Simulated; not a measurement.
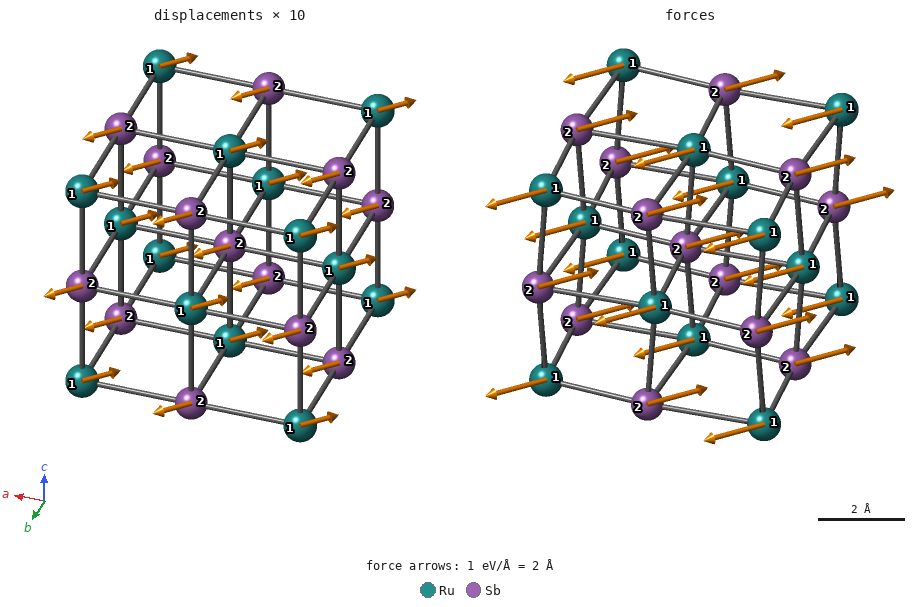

Left: solid SbRu (a generated structure, set up in Fm-3m), with orange arrows for the displacements applied to it. Right: the displaced structure with the computed forces. Style: ball-and-stick. Shown: the conventional cell (4 times the calculation's cell), from a free direction. Lengths and directions refer to the drawn axes.

The calculation used DFT, PBE, PAW with the program's default frozen-core files, scalar-relativistic. Set-up: plane-wave cutoff 420 eV; k-point mesh 12 × 12 × 12; occupations fermi dirac; smearing width 0.08 eV; no spin polarisation.

Describe the distortion and the response.

Answer. Atoms are displaced by 0.10 Å: Ru1 0.10 Å along [−1 −1 0], Sb2 0.10 Å along [1 1 0]. No relaxation follows. It costs 35.6 meV per atom. The pressure goes from 0.0 to 2.6 GPa. The principal stresses (compression positive) are 4.8 GPa along [1 −1 0], 3.5 GPa along [1 1 0], −0.7 GPa along c. The largest forces, 0.79 eV/Å, act on Ru1 and Sb2; on Sb2 it points along [−1 −1 0]. The forces point straight back along the displacements (cosine −1.00). Among the bonded contacts that change: Ru–Sb 2.694 → 2.557 to 2.839 Å. The space group (tolerance 0.01 Å) goes from Fm-3m (No. 225) to Imm2 (No. 44).

Of two timed runs behind this (inputs of 2 atoms), the shorter took 12 s of wall time and the longer 17 s, on one thread of Arm Neoverse V2. Launch command: `dft run input.yaml --threads 1 --pin off --max-ram 2048MiB --backend cpu --events-out ev --progress --plain --runs-dir out`. The hosts were shared, and the program was a development build.
